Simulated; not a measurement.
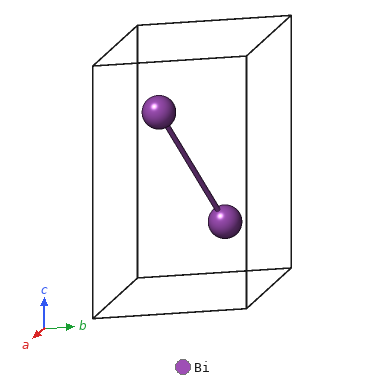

System: Bi, space group P6_3/mmc (No. 194). The picture shows the conventional cell.

The given structure:
```xyz
2
Lattice="3.6270 0.0000 0.0000 -1.8135 3.1410 0.0000 0.0000 0.0000 6.0197" Properties=species:S:1:pos:R:3 pbc="T T T"
Bi    0.0000    2.0940    1.5049
Bi    1.8135    1.0470    4.5148
```

Computed with an electronic-structure code: plane-wave DFT, scalar-relativistic PAW made under PBE with cores redone for the functional, no dispersion; the given relaxed cell is scaled uniformly, energy at zero smearing counts from the unscaled cell, pressure at the given Fermi-Dirac smearing is positive in compression. Level: BLYP, no spin polarisation.

wave cutoff 420 eV; smearing width 0.1 eV; k mesh 11×11×6.

V(given) is 34.29 Å³/atom.

What does the calculation give for the energy change per atom and pressure against V/V(given)? The V/V(given) takes the values 0.88, 0.92, 0.96, 1.00, 1.04, 1.08, 1.12.

A third-order Birch–Murnaghan fit gives V0 = 34.26 Å³/atom, B0 = 41.3 GPa and B′ = 4.7. The energy change per atom is 80.00 meV at V/V(given) 0.88 and 52.07 meV at 1.12; the lowest computed point is at V/V(given) 1.00 (0.00 meV), in a single well. The pressure falls from 7.15 GPa at V/V(given) 0.88 to −3.57 GPa at 1.12, and changes sign near 1.00.

| V/V(given) | energy change per atom (meV) | pressure (GPa) |
| --- | --- | --- |
| 0.88 | 80.00 | 7.15 |
| 0.92 | 32.49 | 4.21 |
| 0.96 | 7.35 | 1.87 |
| 1.00 | 0.00 | 0.01 |
| 1.04 | 6.83 | −1.46 |
| 1.08 | 24.95 | −2.64 |
| 1.12 | 52.07 | −3.57 |

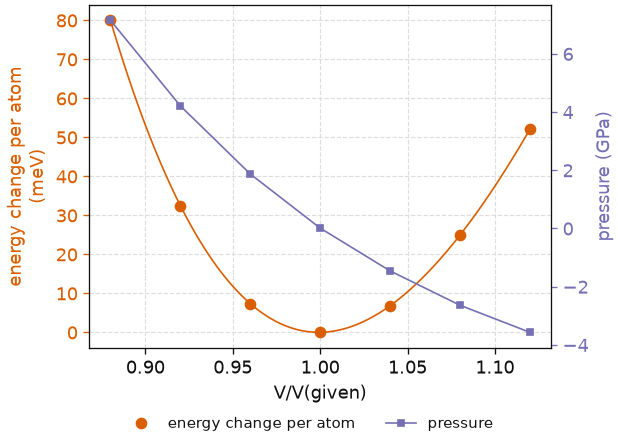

Time and hardware: 7 timed runs behind this (BLYP equation of state; inputs of 2 atoms) took 0.94 to 1.5 s of wall time each (median 1.2 s), on 2 threads (processor not recorded). The program was a development build.
